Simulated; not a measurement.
# GaAs: what the fields show

```xyz
2
Lattice="4.0726 0.0000 0.0000 -2.0363 3.5270 0.0000 0.0000 0.0000 4.3757" Properties=species:S:1:pos:R:3 pbc="T T T"
Ga    2.0363    1.1756    0.0000
As    0.0000    0.0000    0.0000
```

Space group P-6m2; a structure generated by program, which may or may not match a known phase.

The calculation used DFT PBE+D3(BJ), scalar-relativistic, plane waves, PAW.

In a PAW calculation such maps are meaningful between the atoms, not at the nuclei.

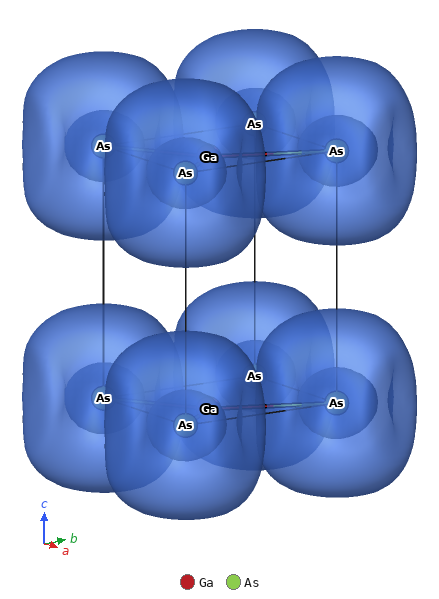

Figure 1. Isosurface of the electron localisation function at 0.55 (blue), seen slightly off an axis. Core shells and regions of very low density are left out. Sticks mark near contacts.

Q: Describe the localisation domains.

A: The surface consists of one region on As in which the atom's valence shell and bonds are merged, counted in one cell of 2 atoms. Regions shared between cells count once. Along the contacts the grid gives the following. Ga–As (2.35 Å): the ELF is about 0.70 at the midpoint.

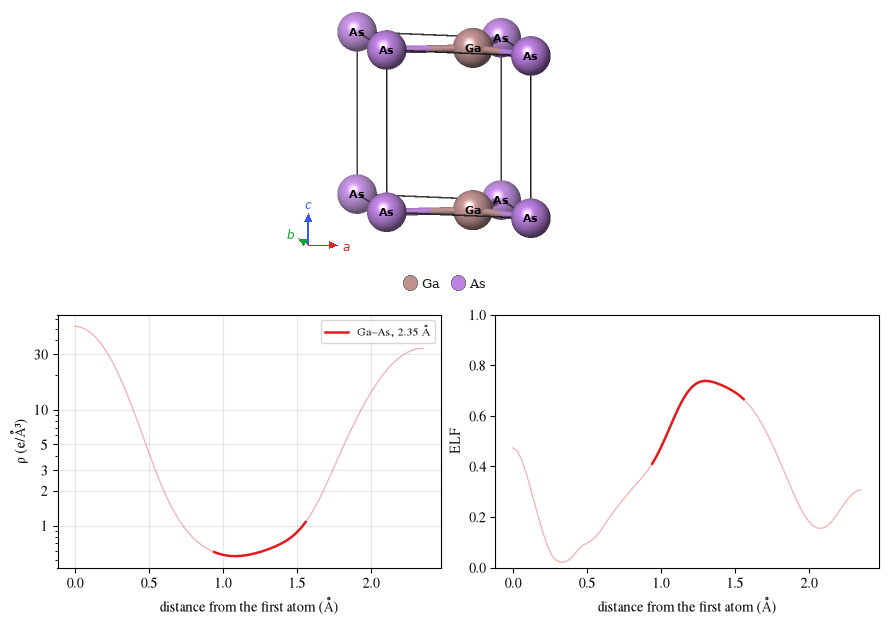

Figure 2. Valence charge density (pseudo) and electron localisation function along straight lines between neighbouring atoms. Thin, pale parts lie inside the atomic spheres. The structure is drawn too.

Q: What can be read from the curves?

A: Ga–As (2.35 Å): ρ at the midpoint is about 0.56 e/Å³; the ELF is about 0.70 at the midpoint.

Q: Does the calculation give a band gap?

A: It has no gap at the Fermi level at this level of theory.

Timing: the PBE+D3(BJ) cell relaxation behind this (2 atoms in its input) took 19 min (wall time) on one thread of Arm Neoverse N1, with a peak memory of 0.67 GiB. Command: `dft run input.yaml --threads 1 --pin off --max-ram 2560MiB --backend cpu --events-out ev --progress --plain --runs-dir out`. The host was shared, so the time is rough. The program was a development build.
